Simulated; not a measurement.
LuI3

Input

```
crystal:
  lattice:
    - [5.9403827561, 0.0, 0.0]
    - [0.0, 5.9403827561, 0.0]
    - [0.0, 0.0, 5.9403827561]
  atoms:
    - { symbol: Lu, position: [0.0, 0.0, 0.0] }
    - { symbol: I, position: [0.5, 0.0, 0.0] }
    - { symbol: I, position: [0.0, 0.0, 0.5] }
    - { symbol: I, position: [0.0, 0.5, 0.0] }
basis:
  ecutwfc: 420
  ecutrho_ratio: 4
kpoints:
  mp_grid: { grid: [6, 6, 6] }
hamiltonian:
  xc: pbe
scf:
  occupations: { method: gaussian, width: 0.05 }
output:
  forces: true
  stress: true
  eigenvalues: true
  populations: true
  hubbard: { sites: [{ species: Lu, l: f }] }
  dos: { projected: true, de: 0.02 }
  write_density: true
  write_potential: true
  elf: true
  volumetric_format: npy
magnetization:
  noncollinear: true
  spin_orbit: true
```

Launched as:

```sh
dft run input.yaml --threads 2 --pin off --max-ram 2662MiB --backend cpu --events-out ev --progress --plain --runs-dir out
```

Below, planes, directions and counts refer to the conventional cell (a = 5.94 Å, b = 5.94 Å, c = 5.94 Å, α = 90.00°, β = 90.00°, γ = 90.00°).

Space group Pm-3m; started from the ReO3 prototype, which need not be the ambient phase.

The calculation used an electronic-structure code, DFT PBE, spin-orbit coupling, plane waves, PAW.

What can the converged valence pseudo-density and electron localisation function tell about the bonding?

Answer. Lu–I (2.97 Å): ρ is about 0.28 e/Å³ halfway; the ELF is about 0.45 at the midpoint.

Metal or insulator at this level of theory?

Answer. It is gapped, with a Kohn–Sham gap of 2.0 eV at the computed k-points, an upper bound to the gap of this method.

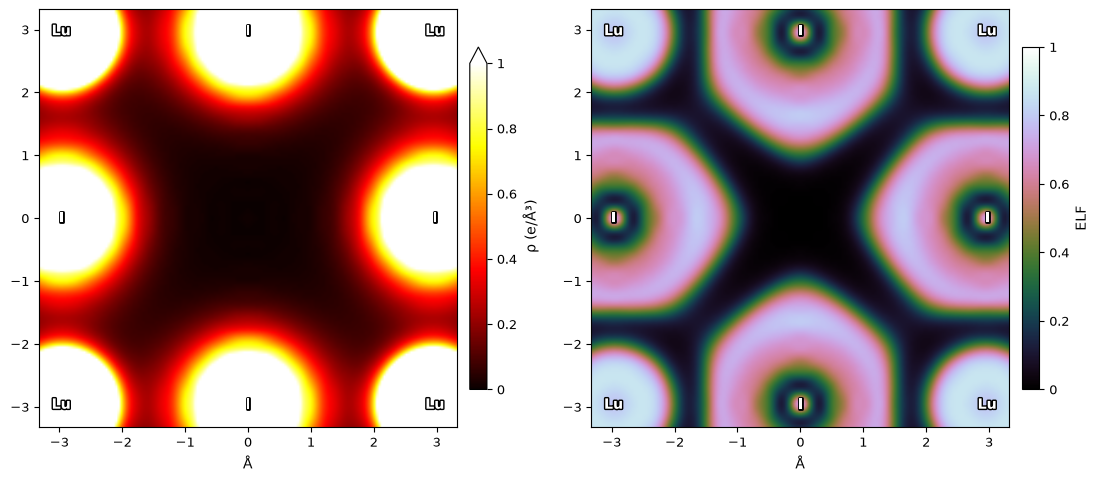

Computed valence pseudo-density and electron localisation function on the (100) plane of the conventional cell, in this order. 

The density is the valence pseudo-density of a PAW calculation; it isn't the true density close to the nuclei.

The PBE single point with spin-orbit coupling behind this (4 atoms in its input) took 95 s (wall time) on 2 threads of Arm Neoverse V1, with a peak memory of 1.2 GiB. The host was shared with other jobs. The program was a development build.
